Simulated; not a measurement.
## Band-structure calculation of CdTe

CdTe (P6₃mc, 4 atoms in the cell), computed with DFT, PBE, plane waves, PAW, no spin polarisation.

The structure was built on a prototype by a generator. The geometry comes from this level: r2SCAN (a point of a series of strains). It belongs to a series of runs on one base structure; here: epitaxial_xy strain -4.0%. Figures and captions count atoms from 1; the log counts them from 0 in places.

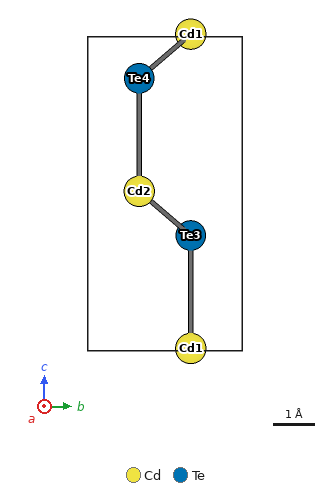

The input geometry (ball-and-stick view of the cell of the calculation, along the a axis; atoms are numbered from 1 in the order of the input).

Key numbers:

| quantity | value |
| --- | --- |
| outcome | converged |
| space group (tolerance 0.01 Å) | P6₃mc (186) |
| electrons treated | 72 |
| free energy | −30470.5028 eV |
| Fermi energy | 8.117 eV |
| band gap | 0.60 eV |
| pressure | 3.06 GPa |
| largest force (length of the vector) | 0.005 eV/Å |
| hardware | 2 threads of an x86-64 CPU, shared host |
| wall time | 9.8 s (CPU time 18 s) |
| peak memory | 0.42 GiB |

The input:
```yaml
crystal:
  lattice:
    - [4.4487440383, 0.0, 0.0]
    - [-2.2243720192, 3.8527253521, 0.0]
    - [0.0, 0.0, 7.8364903953]
  atoms:
    - { symbol: Cd, position: [0.3333333333, 0.6666666667, 0.0077196843] }
    - { symbol: Cd, position: [0.6666666667, 0.3333333333, 0.5077196843] }
    - { symbol: Te, position: [0.3333333333, 0.6666666667, 0.3672803157] }
    - { symbol: Te, position: [0.6666666667, 0.3333333333, 0.8672803157] }
kpoints:
  mp_grid: { grid: [6, 6, 4] }
  band_path:
    path:
      - [0.0, 0.0, 0.0]
      - [0.5, 0.0, 0.0]
      - [0.3333333333, 0.3333333333, 0.0]
      - [0.0, 0.0, 0.5]
      - [0.5, 0.0, 0.5]
      - [0.3333333333, 0.3333333333, 0.5]
    npoints: 1
hamiltonian:
  xc: pbe
scf:
  occupations: { method: fermi_dirac, width: 0.02 }
  n_extra_bands: 5
output:
  forces: true
  stress: true
  eigenvalues: true
```

What the program printed:
```
scf.n_extra_bands = 5 over 36 filled bands (N_el = 72.0): the run solves 41 bands
Engine: dft, x86_64-unknown-linux-gnu
Pseudopotentials: kind: paw
Pseudopotential: Cd, paw, valence charge 20, recommended cutoff 420 eV (normal), Cd.paw
Pseudopotential: Te, paw, valence charge 16, recommended cutoff 420 eV (normal), Te.paw
Functional definition: PBE
  parameter kappa = 0.804
  parameter beta = 0.06672455060314922
  exchange = pbe_x(kappa = kappa, mu = beta*pi^2/3)
  correlation = pbe_c(beta = beta)
Crystal: 4 atoms, lattice volume = 134.316 Å³
Basis set: ecut = 420 eV, 2637 PW (Γ), exchange–correlation on 60×60×108 points (8 copies of the dense FFT grid, shifted against one another)
Bands: 41, of which v1, the nominal top of the filled ones, is band 36 counted from 1 (35 counted from 0)
Symmetry: 12 space group operations
Space group: P63mc (ITA 186), of the structure as read, at distance tolerance 5.1e-5 Å
k-points: 21 of 144 (time reversal used)
Non-local potential: Cd, projectors of the file, l = 0: 3, l = 1: 2, l = 2: 2, l = 3: 1
Non-local potential: Te, projectors of the file, l = 0: 2, l = 1: 2, l = 2: 2, l = 3: 2
PAW form: soft (Blöchl's): semilocal exchange-correlation on the pseudo side does not see the compensation charge
PAW one-centre angular grid: Cd, 590 points (default); XC on 64 Gauss nodes
PAW one-centre angular grid: Te, 590 points (default); XC on 64 Gauss nodes
Initial density: superposition of atomic densities (neutral atoms: chi_scale 0, normalization atom), corrected by the library's trained network
Initial wavefunctions: pseudopotential atomic-orbital guess
Functional: x = pbe(κ = 0.804, μ = 0.2195149727645171), c = pbe(β = 0.06672455060314922)
SCF iter   1: F=—  HF=-30470.503088 eV  |F-HF|=—  |Δ(HF+E_count)|=         —  Δρ=1.37e-3  dr2=5.81e-3  ethr=1.77e-3  ⟨swp⟩=7.4  Hψ=3297  notcnv=0
preconditioner: auto → Resta (q_TF=auto, 2.459 Å⁻¹)  ε∞=4.4  [insulator: Δε(μ)=0.575 eV  Ē_g=10.451 eV  σ=0.020 eV  W_gap=1.00  n_scr=36 (ndim 8)  ℏωp=19.2 eV  f_vac=0.183  D(μ)=0.00/eV (n_scr^D=0)  ε∞_Penn≈4.4]
SCF iter   2: F=—  HF=-30470.502793 eV  |F-HF|=—  |Δ(HF+E_count)|=   2.94e-4  Δρ=7.89e-4  dr2=1.83e-3  ethr=8.07e-6  ⟨swp⟩=2.1  Hψ=1493  notcnv=0  defer=20
SCF iter   3: F=—  HF=-30470.502680 eV  |F-HF|=—  |Δ(HF+E_count)|=   1.14e-4  Δρ=4.01e-4  dr2=1.73e-4  ethr=2.55e-6  ⟨swp⟩=2.0  Hψ=1304  notcnv=0  defer=20
SCF iter   4: F=—  HF=-30470.502682 eV  |F-HF|=—  |Δ(HF+E_count)|=   2.71e-6  Δρ=1.23e-4  dr2=3.35e-5  ethr=2.40e-7  ⟨swp⟩=2.0  Hψ=1520  notcnv=0  defer=20
SCF iter   5: F=—  HF=-30470.502750 eV  |F-HF|=—  |Δ(HF+E_count)|=   6.76e-5  Δρ=4.19e-5  dr2=4.23e-6  ethr=4.66e-8  ⟨swp⟩=2.0  Hψ=1183  notcnv=0  defer=20
SCF iter   6: F=—  HF=-30470.502756 eV  |F-HF|=—  |Δ(HF+E_count)|=   5.79e-6  Δρ=1.35e-5  dr2=2.86e-7  ethr=5.88e-9  ⟨swp⟩=2.0  Hψ=1219  notcnv=0  defer=20
SCF iter   7: F=-30470.502756 eV  HF=-30470.502756 eV  |F-HF|=4.91e-8  |Δ(HF+E_count)|=   5.43e-7  Δρ=5.74e-6  dr2=4.96e-8  ethr=1.39e-10  ⟨swp⟩=9.7  Hψ=3506  notcnv=0
SCF 1 converged in 7 iterations: F = -30470.502756 eV  dr2 = 4.96e-8
  greatest PAW one-centre occupation: 1.000 electrons in one spin orbital (limit 2), on the Cd atom at site 1 (counted from 0), in its partial waves of l = 0
```

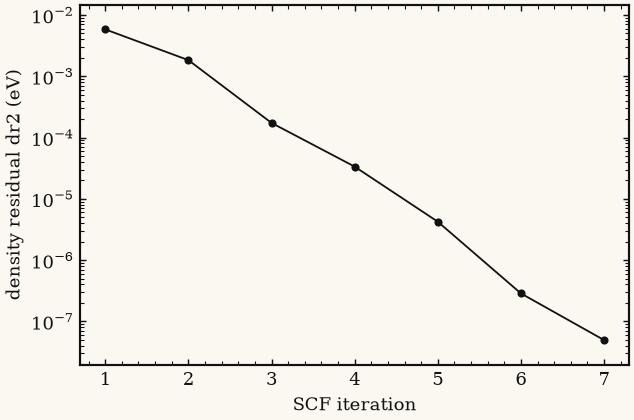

Convergence of the self-consistent field: density residual dr2 against the SCF iteration. The residual falls at every step.

```
NSCF: frozen V_eff on 6 k-points
SCF converged after 7 iterations
Free energy (F): -30470.502756 eV
Harris-Foulkes:  -30470.502756 eV  (|F-HF|=4.91e-8)
Internal energy: -30470.502756 eV  (E = F + TS)
E sigma→0 (E₀):  -30470.502756 eV
Fermi energy:    8.116530 eV
--- Per-component energies (eV) ---
  E_band       = -1568.083546
  E_kinetic    = 1371.985915
  E_local      = -10775.056343  (includes V_loc(G=0)·N_el)
  E_nonlocal   = -553.502122
  E_hartree    = 5440.873907
  E_xc         = -602.561366
  E_vxc        = -652.252995  (∫ρ·V_xc dr)
  E_paw        = -17491.728775  (= ΣΔE_a)
  E_vpaw       = -1841.015175  (= ΣTr[D̂ρ^β])
  E_aug_tail   = -0.000317  (compensation charges beyond the density's cutoff)
  E_ewald      = -7860.513654
  E_smearing   = -0.000000  (= −TS)
  E_closure    = -0.000000  (closes the sum)
  Σ components = -30470.502756   (vs F -30470.502756, Δ=0.00e0)
--- Forces (eV/Å), atoms counted from 1 ---
  atom   1  Cd    -0.00000000     0.00000000     0.00547506
  atom   2  Cd    -0.00000000    -0.00000000     0.00547506
  atom   3  Te     0.00000000     0.00000000    -0.00549263
  atom   4  Te    -0.00000000    -0.00000000    -0.00549263
  max |Σ_I F_I| component: 3.51e-5 eV/Å
--- Stress (GPa, compression-positive) ---
        4.018569      -0.000000       0.000000
        0.000000       4.018569       0.000000
        0.000000       0.000000       1.133540
  P = ⅓ Tr σ = 3.0569 GPa (30.569 kbar)
--- Band table (eV; the first three rows and the last of 21) ---
  k-point 0: bands = ["-94.5022", "-94.5022", "-55.5655", "-55.5654", "-55.5651", "-55.5651", "-55.5651", "-55.5651", "-28.3934", "-28.3932", "-28.3825", "-28.3825", "-28.3823", "-28.3823", "-28.3588", "-28.3588", "-28.3588", "-28.3588", "-3.5841", "-3.2034", "-0.6833", "-0.6533", "-0.6533", "-0.6033", "-0.6033", "-0.4179", "-0.4179", "-0.3947", "-0.3947", "-0.1466", "2.9904", "7.0958", "7.0958", "7.2872", "7.8114", "7.8114", "8.4077", "9.9155", "12.0989", "12.4810", "12.4810"]
  k-point 1: bands = ["-94.5022", "-94.5022", "-55.5655", "-55.5654", "-55.5651", "-55.5651", "-55.5651", "-55.5651", "-28.3934", "-28.3932", "-28.3824", "-28.3824", "-28.3823", "-28.3823", "-28.3588", "-28.3588", "-28.3588", "-28.3588", "-3.5287", "-3.2588", "-0.6467", "-0.6467", "-0.6432", "-0.6115", "-0.6115", "-0.4139", "-0.4139", "-0.3974", "-0.3974", "-0.2859", "3.4579", "6.0842", "7.1889", "7.1889", "7.6925", "7.6925", "9.4643", "9.9860", "12.0436", "12.6048", "12.6048"]
  k-point 2: bands = ["-94.5022", "-94.5022", "-55.5654", "-55.5654", "-55.5651", "-55.5651", "-55.5651", "-55.5651", "-28.3933", "-28.3933", "-28.3824", "-28.3824", "-28.3824", "-28.3824", "-28.3588", "-28.3588", "-28.3588", "-28.3588", "-3.3939", "-3.3939", "-0.6299", "-0.6299", "-0.6299", "-0.6299", "-0.5085", "-0.5085", "-0.4050", "-0.4050", "-0.4050", "-0.4050", "4.6051", "4.6051", "7.4281", "7.4281", "7.4281", "7.4281", "10.0652", "10.0652", "12.7513", "12.7513", "12.9371"]
  k-point 20: bands = ["-94.5022", "-94.5022", "-55.5654", "-55.5654", "-55.5652", "-55.5652", "-55.5652", "-55.5652", "-28.3928", "-28.3928", "-28.3826", "-28.3826", "-28.3824", "-28.3824", "-28.3583", "-28.3583", "-28.3583", "-28.3583", "-3.0581", "-3.0581", "-0.5715", "-0.5715", "-0.5546", "-0.5546", "-0.4179", "-0.4179", "-0.4155", "-0.4155", "0.1426", "0.1426", "3.4193", "3.4193", "5.1855", "5.1855", "6.2514", "6.2514", "10.2954", "10.2954", "12.3124", "12.3124", "13.8082"]
```

File bands.tsv:
```
# k_distance	band_0	band_1	band_2	band_3	band_4	band_5	band_6	band_7	band_8	band_9	band_10	band_11	band_12	band_13	band_14	band_15	band_16	band_17	band_18	band_19	band_20	band_21	band_22	band_23	band_24	band_25	band_26	band_27	band_28	band_29	band_30	band_31	band_32	band_33	band_34	band_35	band_36	band_37	band_38	band_39	band_40
# fermi_ev = 8.116530
# lock_threshold_ev = 1e-6
# [0, 0, 0] at k_distance = 0.000000
# [0.5, 0, 0] at k_distance = 0.815421
# [0.3333333333, 0.3333333333, 0] at k_distance = 1.286204
# [0, 0, 0.5] at k_distance = 2.309563
# [0.5, 0, 0.5] at k_distance = 3.124984
# [0.3333333333, 0.3333333333, 0.5] at k_distance = 3.595767
# levels_relative_to = fermi_ev
# free_energy_ev = -30470.502756
# largest_residual_norms_ev = 4.345e-4 4.385e-4 2.996e-4 4.226e-4 3.023e-4 3.203e-4 3.373e-4 3.745e-4 3.613e-4 4.019e-4 3.642e-4 4.031e-4 3.447e-4 4.033e-4 3.563e-4 3.956e-4 3.503e-4 4.250e-4 5.678e-4 1.067e-3 9.226e-4 1.112e-3 9.020e-4 1.110e-3 1.027e-3 7.754e-4 9.507e-4 8.877e-4 8.633e-4 1.167e-3 1.170e-3 1.894e-3 1.162e-3 7.444e-4 7.791e-4 8.376e-4 1.144e-3 7.787e-4 7.514e-4 1.058e-3 2.025e-3
0.000000	-102.618765	-102.618763	-63.681993	-63.681924	-63.681658	-63.681658	-63.681639	-63.681639	-36.509924	-36.509732	-36.498984	-36.498984	-36.498852	-36.498852	-36.475368	-36.475368	-36.475304	-36.475304	-11.700583	-11.319959	-8.799861	-8.769836	-8.769836	-8.719854	-8.719854	-8.534426	-8.534426	-8.511219	-8.511219	-8.263089	-5.126165	-1.020743	-1.020743	-0.829351	-0.305121	-0.305121	0.291153	1.798923	3.982365	4.364470	4.364470
0.815421	-102.618763	-102.618763	-63.681963	-63.681944	-63.681745	-63.681744	-63.681679	-63.681663	-36.509440	-36.509366	-36.499298	-36.499150	-36.499012	-36.498766	-36.475334	-36.475297	-36.474459	-36.474457	-11.271163	-11.155726	-8.724783	-8.721343	-8.630421	-8.617986	-8.600990	-8.568944	-8.499467	-8.485450	-8.151709	-7.994768	-4.872105	-4.287945	-3.281463	-2.129340	-2.039908	-1.131844	2.078657	2.288316	3.377568	4.616000	4.672600
1.286204	-102.618762	-102.618762	-63.681955	-63.681955	-63.681718	-63.681718	-63.681710	-63.681709	-36.509347	-36.509347	-36.499168	-36.499168	-36.499128	-36.498830	-36.474892	-36.474858	-36.474790	-36.474790	-11.179446	-11.179446	-8.749075	-8.657482	-8.657482	-8.631801	-8.542324	-8.542324	-8.534654	-8.519030	-7.979189	-7.979189	-4.454677	-4.454677	-3.443429	-2.509588	-2.509588	-2.264352	2.569870	3.562827	3.562827	5.667151	5.667151
2.309563	-102.618764	-102.618764	-63.681970	-63.681970	-63.681644	-63.681644	-63.681644	-63.681644	-36.509837	-36.509837	-36.498919	-36.498919	-36.498919	-36.498919	-36.475332	-36.475332	-36.475332	-36.475332	-11.510439	-11.510439	-8.746447	-8.746447	-8.746447	-8.746447	-8.625022	-8.625022	-8.521554	-8.521554	-8.521554	-8.521554	-3.511435	-3.511435	-0.688474	-0.688474	-0.688474	-0.688474	1.948705	1.948705	4.634787	4.634787	4.820535
3.124984	-102.618763	-102.618763	-63.681957	-63.681957	-63.681738	-63.681738	-63.681675	-63.681675	-36.509411	-36.509411	-36.499211	-36.499211	-36.498896	-36.498896	-36.475318	-36.475318	-36.474456	-36.474456	-11.208879	-11.208879	-8.694944	-8.694944	-8.675456	-8.675456	-8.564131	-8.564131	-8.494255	-8.494255	-8.084874	-8.084874	-4.805108	-4.805108	-2.142050	-2.142050	-1.681960	-1.681960	1.627185	1.627185	3.443138	3.443138	6.146811
3.595767	-102.618763	-102.618763	-63.681955	-63.681955	-63.681717	-63.681717	-63.681710	-63.681710	-36.509352	-36.509352	-36.499160	-36.499160	-36.498978	-36.498978	-36.474875	-36.474875	-36.474791	-36.474791	-11.174673	-11.174673	-8.688071	-8.688071	-8.671094	-8.671094	-8.534469	-8.534469	-8.531988	-8.531988	-7.973968	-7.973968	-4.697272	-4.697272	-2.931025	-2.931025	-1.865105	-1.865105	2.178912	2.178912	4.195893	4.195893	5.691632
```

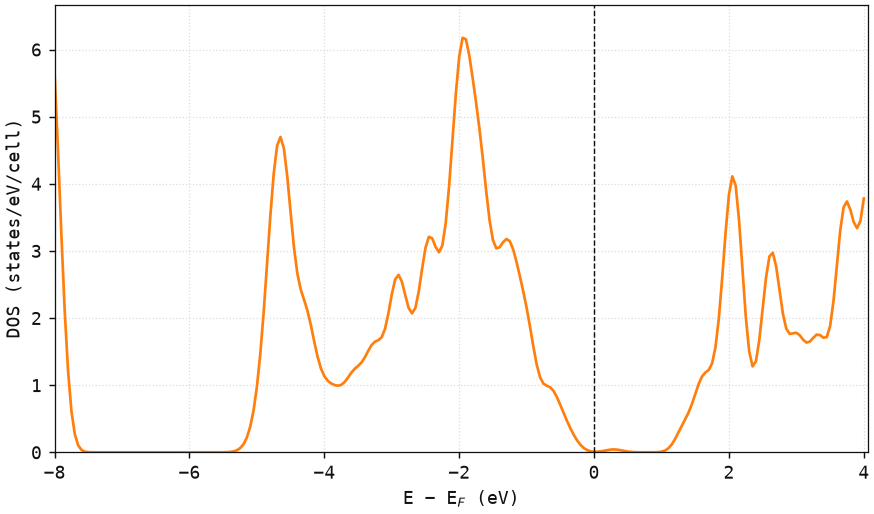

Density of states (the curve is built from the levels of the k mesh with Gaussians 0.3 eV wide, which also blur the band edges), with energies from the Fermi level. Small ripples come from the finite k-point mesh.
